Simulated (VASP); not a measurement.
**Energy of CaO along an even scaling of the cell**

System: CaO (Fm-3m, 2 atoms in the cell).
Method: DFT, PBE, plane waves, PAW (VASP 6.6.1).

The 7 runs differ only in the geometry, by an even scaling of the cell at fixed fractional positions. The structure was built on a prototype by a generator. The geometry comes from this level: r2SCAN (a point of a series of strains).

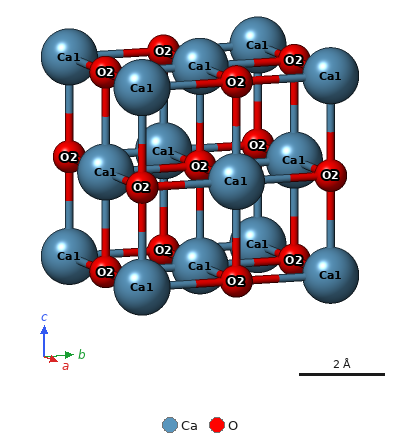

Figure 1. The structure of run 4 (ball-and-stick view of the cell 4 times as large as that of the calculation, set on its symmetry axes, seen slightly off an axis; atoms are numbered from 1 in the order of the input). An atom can appear more than once, as a periodic image.

**INCAR of run 4**
```
ENCUT = 520.000000
SIGMA = 0.020000
EDIFF = 1.00e-07
GGA = PE
PREC = Accurate
IBRION = -1
ISIF = 2
ISMEAR = -1
NBANDS = 15
NELM = 120
NSW = 0
LASPH = .TRUE.
LCHARG = .FALSE.
LWAVE = .FALSE.
LREAL = .FALSE.
```

**KPOINTS of run 4**
```
KPOINTS created by Atomic Simulation Environment
0
Gamma
10 10 10
0 0 0
```

**KPOINTS_OPT of run 4**
```
special points
7
Reciprocal
0.0000000000 0.0000000000 0.0000000000 1
0.5000000000 0.0000000000 0.5000000000 1
0.6250000000 0.2500000000 0.6250000000 1
0.3750000000 0.3750000000 0.7500000000 1
0.5000000000 0.5000000000 0.5000000000 1
0.5000000000 0.2500000000 0.7500000000 1
0.0000000000 0.5000000000 0.5000000000 1
```

**POSCAR of run 4**
```
Ca O
 1.0000000000000000
     0.0000000000000000    2.3975501135538488    2.3975501135538488
     2.3975501135538488    0.0000000000000000    2.3975501135538488
     2.3975501135538488    2.3975501135538488    0.0000000000000000
 Ca  O
   1   1
Cartesian
  0.0000000000000000 -0.0000000000000000 -0.0000000000000000
  2.3975501135538488  2.3975501135538488  2.3975501135538488
```

Command:
```bash
mpirun -np 1 vasp_std
```

Lattice vectors (Å) and fractional positions of run 4:
```
   0.000000    2.397550    2.397550
   2.397550    0.000000    2.397550
   2.397550    2.397550    0.000000
Ca -0.000000  0.000000  0.000000
O   0.500000  0.500000  0.500000
```

Run 5 differs from it as follows:
```diff
-     0.0000000000000000    2.3975501135538488    2.3975501135538488
-     2.3975501135538488    0.0000000000000000    2.3975501135538488
-     2.3975501135538488    2.3975501135538488    0.0000000000000000
+     0.0000000000000000    2.4215256147000002    2.4215256147000002
+     2.4215256147000002    0.0000000000000000    2.4215256147000002
+     2.4215256147000002    2.4215256147000002    0.0000000000000000
-  0.0000000000000000 -0.0000000000000000 -0.0000000000000000
-  2.3975501135538488  2.3975501135538488  2.3975501135538488
+  0.0000000000000000  0.0000000000000000  0.0000000000000000
+  2.4215256147000002  2.4215256147000002  2.4215256147000002
```

**Results, with one run withheld**

```tsv
run	volume per atom (Å³)	free energy per atom, from the lowest run given (meV)	pressure (GPa)
1	12.193	116.46	21.96
2	12.578	70.21	16.27
3	12.971	36.14	11.27
4	13.782	0.00	3.08
5	14.199	?	?
6	15.060	11.76	−5.65
7	15.503	30.04	−7.82
```

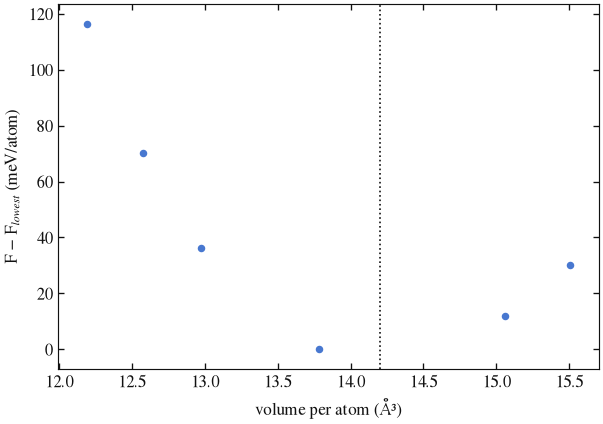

Figure 2. Free energy per atom of the runs given; the dotted line marks run 5.

Fit the runs given and predict run 5.

A cubic polynomial in V^(−2/3) (the Birch–Murnaghan form), fitted to the 6 runs given, misses them by under 0.01 meV per atom. With x = V^(−2/3) − 0.17560 Å⁻², it reads F = 4.9172 + 3599.9 x + 3.6487e+05 x² + 3.8686e+05 x³ (meV per atom). At run 5 it gives −4.01 meV per atom, and the run itself gives −4.03. The slope of the fit gives a pressure −dF/dV of −0.08 GPa there, and the run prints −0.25 GPa. The two needn't agree exactly: the fit is approximate, and the printed stress is taken on a finite basis. The fit has its minimum at 14.188 Å³ per atom, where V d²F/dV² gives 105 GPa: the bulk modulus at this level, since symmetry fixes the shape and the positions.

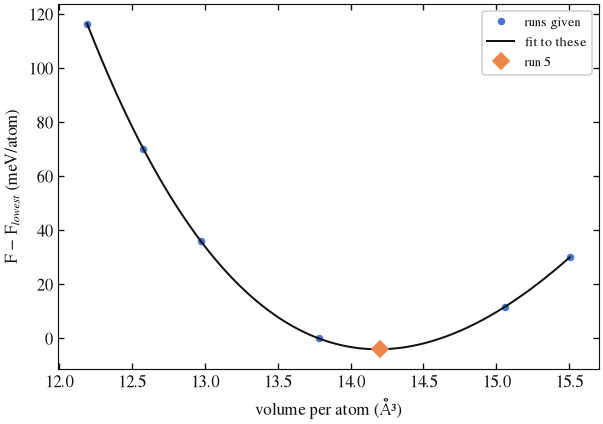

Figure 3. The fit and the withheld run.

**OSZICAR and lines of OUTCAR (run 5)**
```
N       E                     dE             d eps       ncg     rms          rms(c)
DAV:   1     0.124164133494E+03    0.12416E+03   -0.83088E+03  1410   0.109E+03
DAV:   2    -0.923164524156E+01   -0.13340E+03   -0.12427E+03  1760   0.290E+02
DAV:   3    -0.143838597864E+02   -0.51522E+01   -0.51197E+01  1697   0.595E+01
DAV:   4    -0.145141710619E+02   -0.13031E+00   -0.13023E+00  1937   0.855E+00
DAV:   5    -0.145161132316E+02   -0.19422E-02   -0.19422E-02  1670   0.913E-01    0.856E+00
DAV:   6    -0.128880080084E+02    0.16281E+01   -0.51991E+00  1579   0.220E+01    0.366E+00
DAV:   7    -0.128091084138E+02    0.78900E-01   -0.41616E-01  1571   0.661E+00    0.181E+00
DAV:   8    -0.128064858934E+02    0.26225E-02   -0.76342E-02  1809   0.298E+00    0.413E-01
DAV:   9    -0.128051172989E+02    0.13686E-02   -0.43933E-03  1452   0.548E-01    0.111E-01
DAV:  10    -0.128057979856E+02   -0.68069E-03   -0.75087E-04  1718   0.244E-01    0.450E-02
DAV:  11    -0.128057741452E+02    0.23840E-04   -0.45737E-05  1730   0.817E-02    0.614E-03
DAV:  12    -0.128057742172E+02   -0.72003E-07   -0.75882E-06  1648   0.235E-02    0.392E-03
DAV:  13    -0.128057742939E+02   -0.76713E-07   -0.27336E-07  1826   0.578E-03
   1 F= -.12805774E+02 E0= -.12805774E+02  d E =-.670361E-11
       N       E                     dE             ncg
DAV:   1     0.502056434887E+03   -0.47125E+04      210
DAV:   2    -0.331624992638E+03   -0.83368E+03      245
DAV:   3    -0.362211359908E+03   -0.30586E+02      273
DAV:   4    -0.362951788374E+03   -0.74043E+00      262
DAV:   5    -0.362962872455E+03   -0.11084E-01      259
DAV:   6    -0.362963180960E+03   -0.30851E-03      254
DAV:   7    -0.362963193081E+03   -0.12121E-04      236
DAV:   8    -0.362963193572E+03   -0.49108E-06      214
DAV:   9    -0.362963193593E+03   -0.20345E-07      176
[... from OUTCAR:]
   NELECT =      16.0000    total number of electrons
 E-fermi :   2.6184
  free  energy   TOTEN  =       -12.8057742939 eV
  energy  without entropy=      -12.8057742939  energy(sigma->0) =      -12.80577429
```

Timing: 7 timed runs behind this (PBE single point; inputs of 2 atoms) took 9.5 to 18 s of wall time each (median 16 s), on one MPI rank of Intel Xeon Platinum 8488C. The hosts were shared with other jobs.
